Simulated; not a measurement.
# Mg₄O: a changed input and its effect

System: Mg₄O (Pm-3m, 5 atoms in the cell).
Method of run A: DFT PBE, scalar-relativistic, plane waves, PAW, spin-polarised.

The structure was made by a generator, so it may or may not be a known phase. Text and figures count atoms from 1; the logs count them from 0 in places.

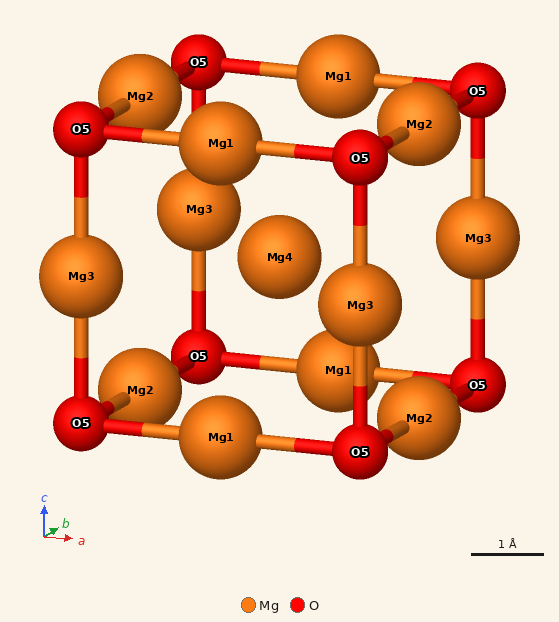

Figure 1. The structure (ball-and-stick view of the cell of the calculation, seen slightly off an axis; atoms are numbered from 1 in the order of the input).

**The input, run A**
```yaml
crystal:
  lattice:
    - [4.22548695, 0.0, 0.0]
    - [0.0, 4.22548695, 0.0]
    - [0.0, 0.0, 4.22548695]
  atoms:
    - { symbol: Mg, position: [0.5, 0.0, 0.0] }
    - { symbol: Mg, position: [0.0, 0.5, 0.0] }
    - { symbol: Mg, position: [0.0, 0.0, 0.5] }
    - { symbol: Mg, position: [0.5, 0.5, 0.5] }
    - { symbol: O, position: [0.0, 0.0, 0.0], spin: 1.0 }
basis:
  ecutwfc: 420
kpoints:
  mp_grid: { grid: [4, 4, 4] }
hamiltonian:
  xc: pbe
scf:
  occupations: { method: gaussian, width: 0.1 }
  lower_state_search: "off"
output:
  forces: true
  stress: true
  eigenvalues: true
  populations: true
magnetization:
  spin_polarized: true
```

Command:
```bash
dft run input.yaml --threads 1 --pin off --max-ram 2048MiB --backend cpu --events-out ev --progress --plain --runs-dir out
```

Hardware: 1 thread of Intel Xeon @ 2.90GHz (Ice Lake), 16 GiB of memory available, shared host.

**Output, shortened to warnings, some set-up lines, iterations and results (run A)**
```
WARN: the starting moments were not kept: the SCF closed with an absolute magnetisation of 2.8e-6 μB, where they sum to 1 μB in size (1 site). That is at most 0.1 of that sum. Measured as dr2_m measures the in/out step, that magnetisation stands 4.8e-13 eV from none, at or under the dr2_threshold of 1.0e-7 eV: it is no larger than a step whose dr2_m would equal this threshold. The system may hold …
Basis set: ecut = 420 eV, 1419 PW (Γ), exchange–correlation on 60×60×60 points (8 copies of the dense FFT grid, shifted against one another)
Symmetry: 48 space group operations
k-points: 10 of 64
Initial density: superposition of atomic densities (chi_scale 0.1, normalization cell, long waves kept (reshape's long-wave potential 0.07 eV rms))
[...]
SCF iter   1: F=—  HF=-8265.452478 eV  |F-HF|=—  |Δ(HF+E_count)|=         —  Δρ=7.55e-2 (↑7.55e-2 ↓2.91e-2)  dr2=9.46e0  dr2_m=4.68e-1  M=0.070 μB ∫|m|=0.369 μB  β_m=0.30  …
SCF iter   2: F=—  HF=-8264.122848 eV  |F-HF|=—  |Δ(HF+E_count)|=    1.33e0  Δρ=3.60e-2 (↑3.60e-2 ↓1.49e-2)  dr2=1.66e0  dr2_m=3.22e-1  M=0.016 μB ∫|m|=0.251 μB  β_m=0.30  …
SCF iter   3: F=—  HF=-8263.998741 eV  |F-HF|=—  |Δ(HF+E_count)|=   1.24e-1  Δρ=1.94e-2 (↑1.90e-2 ↓1.94e-2)  dr2=5.65e-1  dr2_m=1.98e-1  M=0.010 μB ∫|m|=0.181 μB  β_m=0.30  …
SCF iter   4: F=—  HF=-8263.863720 eV  |F-HF|=—  |Δ(HF+E_count)|=   1.35e-1  Δρ=1.80e-2 (↑1.09e-2 ↓1.80e-2)  dr2=8.39e-2  dr2_m=1.21e-1  M=0.004 μB ∫|m|=0.132 μB  β_m=0.30  …
SCF iter   5: F=—  HF=-8263.886778 eV  |F-HF|=—  |Δ(HF+E_count)|=   2.31e-2  Δρ=1.06e-2 (↑1.03e-2 ↓1.06e-2)  dr2=1.77e-2  dr2_m=6.90e-2  M=0.001 μB ∫|m|=0.107 μB  β_m=0.30  …
[... 6 lines ...]
SCF iter  12: F=—  HF=-8263.924536 eV  |F-HF|=—  |Δ(HF+E_count)|=   1.88e-7  Δρ=5.44e-6 (↑5.44e-6 ↓3.66e-6)  dr2=1.26e-7  dr2_m=4.14e-9  M=-0.000 μB ∫|m|=0.000 μB  β_m=0.87  …
SCF iter  13: F=-8263.924536 eV  HF=-8263.924536 eV  |F-HF|=4.77e-9  |Δ(HF+E_count)|=   6.96e-9  Δρ=1.13e-6 (↑9.38e-7 ↓1.13e-6)  dr2=7.60e-9  dr2_m=1.93e-10  M=0.000 μB …
SCF iter  14: F=-8263.924536 eV  HF=-8263.924536 eV  |F-HF|=3.67e-10  |Δ(HF+E_count)|=   2.46e-9  Δρ=5.46e-7 (↑5.46e-7 ↓3.30e-7)  dr2=3.61e-10  dr2_m=8.09e-11  M=0.000 μB …
SCF iter  15: F=-8263.924536 eV  HF=-8263.924536 eV  |F-HF|=1.82e-12  |Δ(HF+E_count)|=  7.13e-10  Δρ=8.99e-8 (↑8.99e-8 ↓7.62e-8)  dr2=1.41e-11  dr2_m=1.70e-12  M=0.000 μB …
SCF 1 converged in 15 iterations: F = -8263.924536 eV  dr2 = 1.41e-11
SCF converged after 15 iterations
Magnetization: 0.0000 μB (23.0000 up, 23.0000 down)
Absolute magnetization: 0.0000 μB (∫|ρ↑−ρ↓|, with the PAW one-centre terms)
Spin contamination: 0.0000 ħ² per cell (⟨S²⟩ above its minimum at these occupations)
Per-site moments (μB) at R_I (Å): [(3.0896318534560464e-8, 0.8715066834375), (3.089631860794938e-8, 0.8715066834375), (3.089631847598661e-8, 0.8715066834375), (6.858161376473147e-7, 1.2324965714161082), (1.3147210844689823e-7, 0.8715066834375)]
Free energy (F): -8263.924536 eV
Harris-Foulkes:  -8263.924536 eV  (|F-HF|=1.82e-12)
Internal energy: -8263.920675 eV  (E = F + TS)
E sigma→0 (E₀):  -8263.922606 eV
Entropy (-TS):   -0.003862 eV (-0.772 meV/atom)
Fermi energy:    8.355886 eV
--- Per-component energies (eV) ---
  E_band       = -1329.340145
  E_kinetic    = 484.804450
  E_local      = -6423.963421  (includes V_loc(G=0)·N_el)
  E_nonlocal   = 429.882595
  E_hartree    = 2285.833177
  E_xc         = -193.051490
  E_vxc        = -248.276384  (∫ρ·V_xc dr)
  E_paw        = -1325.705782  (= ΣΔE_a)
  E_vpaw       = -143.456021  (= ΣTr[D̂ρ^β])
  E_aug_tail   = 0.002450  (compensation charges beyond the density's cutoff)
  E_ewald      = -3521.722655
  E_smearing   = -0.003862  (= −TS)
  E_closure    = 0.000000  (closes the sum)
  Σ components = -8263.924536   (vs F -8263.924536, Δ=0.00e0)
--- Forces (eV/Å), atoms counted from 1 ---
  atom   1  Mg    -0.00000000    -0.00000000     0.00000000
  atom   2  Mg     0.00000000     0.00000000    -0.00000000
  atom   3  Mg     0.00000000    -0.00000000     0.00000000
  atom   4  Mg     0.00000000    -0.00000000    -0.00000000
  atom   5  O     -0.00000000     0.00000000    -0.00000000
  max |Σ_I F_I| component: 1.61e-28 eV/Å
--- Stress (GPa, compression-positive) ---
       10.564492       0.000000       0.000000
       -0.000000      10.564492       0.000000
        0.000000       0.000000      10.564492
  P = ⅓ Tr σ = 10.5645 GPa (105.645 kbar)
--- Löwdin populations: 5 sites ---
  site symbol       q [e]    m [muB]
     0     Mg      9.0994     0.0000
     1     Mg      9.0994     0.0000
     2     Mg      9.0994     0.0000
     3     Mg      9.4819     0.0000
     4      O      7.4415     0.0000
  spilling = 0.038661 (of n_electrons = 46.000000)
```

For run B the input was changed thus:
```diff
-    - [4.22548695, 0.0, 0.0]
-    - [0.0, 4.22548695, 0.0]
-    - [0.0, 0.0, 4.22548695]
+    - [4.4157684563, 0.0, 0.0]
+    - [0.0, 4.4157684563, 0.0]
+    - [0.0, 0.0, 4.4157684563]
```

Predict how the results change.

With the same functional and potentials, run B lies 65.7 meV per atom lower. The pressure goes from 10.56 to 0.35 GPa. The volume per atom goes from 15.09 to 17.22 Å³. The SCF takes 14 iterations against 15. The plane waves at Γ go from 1419 to 1743.

**Output, shortened to warnings, some set-up lines, iterations and results (run B)**
```
WARN: the starting moments were not kept: the SCF closed with an absolute magnetisation of 4.0e-6 μB, where they sum to 1 μB in size (1 site). That is at most 0.1 of that sum. Measured as dr2_m measures the in/out step, that magnetisation stands 8.0e-13 eV from none, at or under the dr2_threshold of 1.0e-7 eV: it is no larger than a step whose dr2_m would equal this threshold. The system may hold …
Basis set: ecut = 420 eV, 1743 PW (Γ), exchange–correlation on 60×60×60 points (8 copies of the dense FFT grid, shifted against one another)
Symmetry: 48 space group operations
k-points: 10 of 64
Initial density: superposition of atomic densities (chi_scale 0.1, normalization cell, long waves kept (reshape's long-wave potential 0.10 eV rms))
[...]
SCF iter   1: F=—  HF=-8266.243645 eV  |F-HF|=—  |Δ(HF+E_count)|=         —  Δρ=7.74e-2 (↑7.74e-2 ↓3.84e-2)  dr2=1.44e1  dr2_m=3.50e-1  M=0.216 μB ∫|m|=0.458 μB  β_m=0.30  …
SCF iter   2: F=—  HF=-8264.181458 eV  |F-HF|=—  |Δ(HF+E_count)|=    2.06e0  Δρ=2.52e-2 (↑2.52e-2 ↓2.15e-2)  dr2=7.25e-1  dr2_m=3.37e-1  M=0.019 μB ∫|m|=0.270 μB  β_m=0.30  …
SCF iter   3: F=—  HF=-8264.211937 eV  |F-HF|=—  |Δ(HF+E_count)|=   3.05e-2  Δρ=1.89e-2 (↑1.71e-2 ↓1.89e-2)  dr2=3.74e-1  dr2_m=2.04e-1  M=0.008 μB ∫|m|=0.210 μB  β_m=0.30  …
SCF iter   4: F=—  HF=-8264.197946 eV  |F-HF|=—  |Δ(HF+E_count)|=   1.40e-2  Δρ=1.33e-2 (↑1.33e-2 ↓1.25e-2)  dr2=1.48e-2  dr2_m=1.25e-1  M=0.002 μB ∫|m|=0.160 μB  β_m=0.30  …
SCF iter   5: F=—  HF=-8264.219012 eV  |F-HF|=—  |Δ(HF+E_count)|=   2.11e-2  Δρ=9.91e-3 (↑9.63e-3 ↓9.91e-3)  dr2=5.52e-3  dr2_m=7.36e-2  M=-0.001 μB ∫|m|=0.128 μB  β_m=0.30  …
[... 5 lines ...]
SCF iter  11: F=-8264.253009 eV  HF=-8264.253009 eV  |F-HF|=4.19e-9  |Δ(HF+E_count)|=   1.91e-8  Δρ=4.79e-6 (↑3.82e-6 ↓4.79e-6)  dr2=3.83e-8  dr2_m=5.08e-9  M=-0.000 μB …
SCF iter  12: F=-8264.253009 eV  HF=-8264.253009 eV  |F-HF|=5.38e-9  |Δ(HF+E_count)|=   3.88e-8  Δρ=1.51e-6 (↑1.26e-6 ↓1.51e-6)  dr2=1.85e-9  dr2_m=9.95e-10  M=-0.000 μB …
SCF iter  13: F=-8264.253009 eV  HF=-8264.253009 eV  |F-HF|=3.87e-10  |Δ(HF+E_count)|=   9.66e-9  Δρ=3.50e-7 (↑3.30e-7 ↓3.50e-7)  dr2=9.06e-11  dr2_m=6.73e-11  M=-0.000 μB …
SCF iter  14: F=-8264.253009 eV  HF=-8264.253009 eV  |F-HF|=1.46e-11  |Δ(HF+E_count)|=  6.86e-10  Δρ=6.21e-8 (↑6.21e-8 ↓5.30e-8)  dr2=7.59e-13  dr2_m=2.24e-12  M=-0.000 μB …
SCF 1 converged in 14 iterations: F = -8264.253009 eV  dr2 = 7.59e-13
SCF converged after 14 iterations
Magnetization: -0.0000 μB (23.0000 up, 23.0000 down)
Absolute magnetization: 0.0000 μB (∫|ρ↑−ρ↓|, with the PAW one-centre terms)
Spin contamination: 0.0000 ħ² per cell (⟨S²⟩ above its minimum at these occupations)
Per-site moments (μB) at R_I (Å): [(-3.4846376232179156e-8, 0.910752244111875), (-3.484637627342934e-8, 0.910752244111875), (-3.484637635701864e-8, 0.910752244111875), (-1.1802888155613128e-6, 1.2879981755847456), (5.652896349507624e-8, 0.910752244111875)]
Free energy (F): -8264.253009 eV
Harris-Foulkes:  -8264.253009 eV  (|F-HF|=1.46e-11)
Internal energy: -8264.249366 eV  (E = F + TS)
E sigma→0 (E₀):  -8264.251187 eV
Entropy (-TS):   -0.003643 eV (-0.729 meV/atom)
Fermi energy:    6.868638 eV
--- Per-component energies (eV) ---
  E_band       = -1391.968167
  E_kinetic    = 478.243007
  E_local      = -6661.213360  (includes V_loc(G=0)·N_el)
  E_nonlocal   = 429.553340
  E_hartree    = 2376.415635
  E_xc         = -190.127073
  E_vxc        = -244.332927  (∫ρ·V_xc dr)
  E_paw        = -1327.156466  (= ΣΔE_a)
  E_vpaw       = -147.051855  (= ΣTr[D̂ρ^β])
  E_aug_tail   = 0.002358  (compensation charges beyond the density's cutoff)
  E_ewald      = -3369.966806
  E_smearing   = -0.003643  (= −TS)
  E_closure    = 0.000000  (closes the sum)
  Σ components = -8264.253009   (vs F -8264.253009, Δ=0.00e0)
--- Forces (eV/Å), atoms counted from 1 ---
  atom   1  Mg     0.00000000    -0.00000000    -0.00000000
  atom   2  Mg     0.00000000     0.00000000     0.00000000
  atom   3  Mg     0.00000000    -0.00000000    -0.00000000
  atom   4  Mg     0.00000000    -0.00000000    -0.00000000
  atom   5  O     -0.00000000    -0.00000000     0.00000000
  max |Σ_I F_I| component: 9.41e-29 eV/Å
--- Stress (GPa, compression-positive) ---
        0.346512       0.000000       0.000000
        0.000000       0.346512       0.000000
        0.000000       0.000000       0.346512
  P = ⅓ Tr σ = 0.3465 GPa (3.465 kbar)
--- Löwdin populations: 5 sites ---
  site symbol       q [e]    m [muB]
     0     Mg      9.1047    -0.0000
     1     Mg      9.1047    -0.0000
     2     Mg      9.1047    -0.0000
     3     Mg      9.4832    -0.0000
     4      O      7.4012     0.0000
  spilling = 0.039163 (of n_electrons = 46.000000)
```

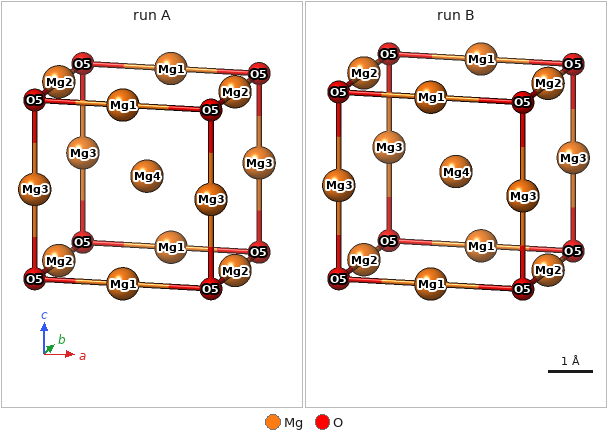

Figure 2. The two input geometries at one scale (ball-and-stick view of the cell of the calculation, seen slightly off an axis). No atom moves by more than 0.005 Å relative to the cell. The volume changes by +14.1 %, with a = b = c 4.225 → 4.416 Å (+4.5 %). Among the contacts that change: Mg1–O5 2.113 → 2.208 Å.

**The two runs side by side**

| quantity | run A | run B |
| --- | --- | --- |
| outcome | converged | converged |
| free energy per atom (eV) | −1652.7849 | −1652.8506 |
| energy per atom, smearing taken to zero (eV) | −1652.7845 | −1652.8502 |
| gap on the mesh (eV) | 0.00 | 0.00 |
| net moment of the cell (μB) | 0.00 | 0.00 |
| absolute moment of the cell (μB) | 0.00 | 0.00 |
| pressure (GPa) | 10.56 | 0.35 |
| volume per atom (Å³) | 15.09 | 17.22 |
| largest force (eV/Å) | 0.000 | 0.000 |
| SCF iterations | 15 | 14 |
| irreducible k-points | 10 | 10 |
| plane waves at Γ | 1419 | 1743 |
| wall time (shared host) | 3.2 s | 4 s |

For both runs: Warnings: starting moments were lost or changed. For run A: The cell is under a pressure of 10.6 GPa at this level, so it is not at its volume of zero pressure.
